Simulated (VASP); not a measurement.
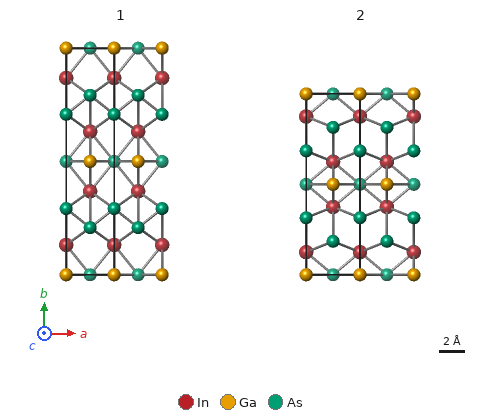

Two geometries of a crystal of In2GaAs3 (a generated structure, set up in Cmmm), drawn at one scale. One is the start of a relaxation, the other its converged end. The picture is a ball-and-stick view of the conventional cell (2 times the calculation's cell), repeated 2 × 1 × 1 with one cell outlined, seen along the c axis. Lengths and directions refer to the drawn axes.

Method: Kohn-Sham DFT of a periodic cell, PBE, VASP PAW PBE potentials, recommended (VASP 6.6.1). (plane-wave cutoff 520 eV; k-point mesh 3 × 3 × 3; occupations gaussian; smearing width 0.15 eV; no spin polarisation)

Which of the two is the end point?

Answer. Structure 1 is the relaxed one. The run lets cell and atoms move. The largest moves relative to the cell, 0.42 Å, are those of As atoms. By element the largest moves are As 0.42 Å, In 0.12 Å. Ga stays in place. The drawn cell changes as follows: a 4.388 → 3.911 Å (−10.9 %), b 14.738 → 18.468 Å (+25.3 %), c 4.541 → 3.935 Å (−13.3 %); the volume changes by −3.2 %. Among the contacts that change: As–As 2.913 → 2.499 Å, As–Ga 3.157 → 2.774 Å, As–In 2.865 → 3.121 Å, Ga–In 2.924 → 3.129 Å. Bond angles that change, for instance: In–Ga–In 101.9° → 77.9°, Ga–In–Ga 101.9° → 77.9°, In–Ga–In 78.1° → 102.1°. The space group stays Cmmm (No. 65). Over 23 geometry steps the energy falls by 240 meV per atom. Largest force component: 1.3 eV/Å at the start, 0.036 eV/Å at the end. Pressure: −1.67 GPa at the start and −0.25 GPa at the end. It ran on 1 thread of Intel(R) Xeon(R) Platinum 8488C (Sapphire Rapids), on a shared host.

Time and hardware: the PBE cell relaxation behind this (6 atoms in its input) took 10 min on one MPI rank of Intel Xeon Platinum 8488C (Sapphire Rapids). Command: `mpirun -np 1 vasp_std > vasp.out`. The machine was shared with other jobs.
